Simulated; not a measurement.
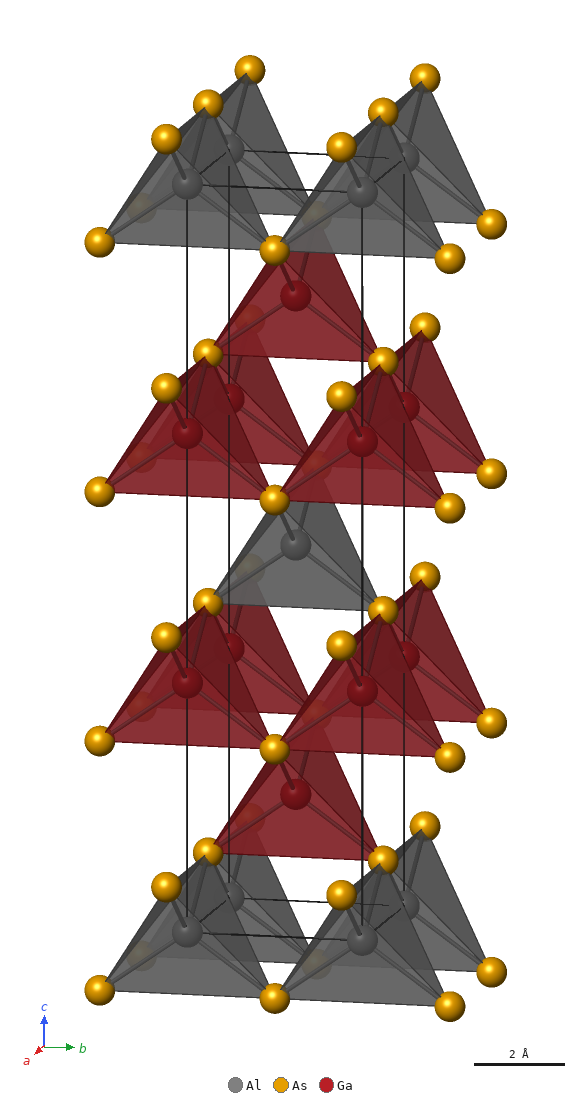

Crystal structure, polyhedral style, seen slightly off an axis. The edges of the conventional unit cell are marked. Some atoms of the next cells are drawn as well.

AlGa₂As₃, space group I-4m2 (No. 119), a = 4.012 Å, b = 4.012 Å, c = 17.002 Å, α = 90.00°, β = 90.00°, γ = 90.00°. Provenance: a structure type filled with these elements by a generator (whether the compound takes this form wasn't checked). Earlier steps of the study, as a rule a relaxation of our own, may have changed the cell and positions, so they can lie some per cent off the listed ones. It was run through an electronic-structure code as a DFT input.

This one geometry was computed with an electronic-structure code (DFT, plane waves, PAW) at five levels of theory: PBE0, PBE, HSE06, r2SCAN and PBE with spin-orbit coupling. It was relaxed beforehand with r2SCAN.

Which level gives the highest pressure at this volume, and what does that say about its equilibrium volume?

Highest: PBE (2.5 GPa) and PBE with spin-orbit coupling (2.5 GPa), which points to the largest equilibrium volume. Lowest, with the smallest volume: PBE0 (0.3 GPa), HSE06 (0.5 GPa) and r2SCAN (0.0 GPa). Levels within 0.5 GPa of each other can't be told apart.

How does the band gap change with the level of theory?

PBE with spin-orbit coupling: a gap of 0.79 eV, direct; PBE: a gap of 0.89 eV, direct; r2SCAN: a gap of 1.38 eV, direct; HSE06: a gap of 1.75 eV, direct; PBE0: a gap of 2.33 eV, direct.

Collect the results in a table.

| level | cutoff (eV) | k-mesh of the run's cell | gap (eV) | pressure (GPa) |
| --- | --- | --- | --- | --- |
| PBE0 | 420 | 6×6×6 | 2.33 | 0.3 |
| PBE | 420 | 10×10×10 | 0.89 | 2.5 |
| HSE06 | 420 | 6×6×6 | 1.75 | 0.5 |
| r2SCAN | 500 | 10×10×10 | 1.38 | 0.0 |
| PBE with spin-orbit coupling | 420 | 10×10×10 | 0.79 | 2.5 |

Gaps are taken on the k-mesh, the band path or extra points of each run.

Time and hardware: 5 timed runs behind this (inputs of 6 atoms) took 26 s to 10 min of wall time each (median 2.6 min), on 4 threads of AMD EPYC 7R43 (Zen 3). Among them: PBE band structure, 26 s; r2SCAN single point, 38 s; PBE0 single point, 10 min; HSE06 single point, 10 min. Launch command: `dft run input.yaml --threads 4 --pin off --max-ram 6451MiB --backend cpu --events-out ev --progress --plain --runs-dir out`. This isn't a like-for-like benchmark. The hosts were shared with other jobs. The program was a development build.
